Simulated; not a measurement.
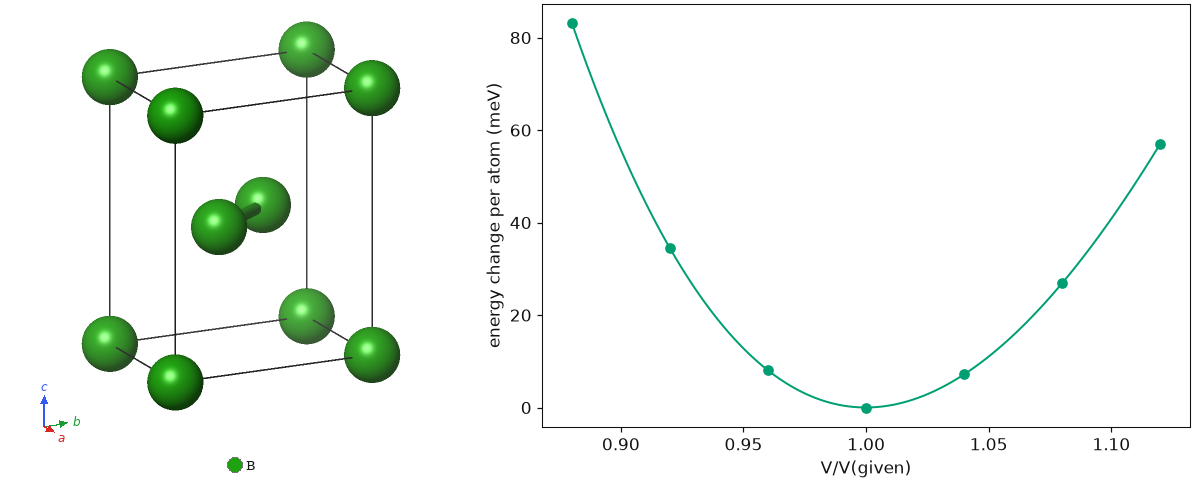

The picture above shows the energy change per atom against V/V(given) for B, space group P6/mmm (No. 191). The conventional cell is drawn beside the plot.

Structure:
```yaml
crystal:
  lattice:
    - [2.86281, 0.00000, 0.00000]
    - [-1.43140, 2.47926, 0.00000]
    - [0.00000, 0.00000, 2.82585]
  atoms:
    - { symbol: B, position: [0.00000, 0.00000, 0.00000] }
    - { symbol: B, position: [0.33333, 0.66667, 0.50000] }
    - { symbol: B, position: [0.66667, 0.33333, 0.50000] }
```

Calculation: plane-wave DFT, scalar-relativistic PAW made under PBE with cores redone for the functional, no dispersion; the given relaxed cell is scaled uniformly, energy at zero smearing counts from the unscaled cell, pressure at the given Fermi-Dirac smearing is positive in compression. Level: PBE, no spin polarisation.

wave cutoff 420 eV; smearing width 0.1 eV; k mesh 14×14×13.

V(given) is 6.69 Å³/atom.

From this curve and the settings, what does the calculation give for the pressure at the same points?

The pressure falls from 36.79 GPa at V/V(given) 0.88 to −20.74 GPa at 1.12, and changes sign near 1.00.

```tsv
V/V(given)	pressure (GPa)
0.88	36.79
0.92	22.13
0.96	10.03
1.00	0.03
1.04	-8.25
1.08	-15.10
1.12	-20.74
```

Time and hardware: 7 timed runs behind this (PBE equation of state; inputs of 3 atoms) took 3.2 to 5.4 s of wall time each (median 3.6 s), on one thread of Intel Xeon Platinum 8259CL (Skylake/Cascade Lake). Launch command: `dft run input.yaml --threads 1 --pin off --max-ram 3584MiB --backend cpu --events-out ev --progress --plain --runs-dir out`. The hosts were shared with other jobs. The program was a development build.
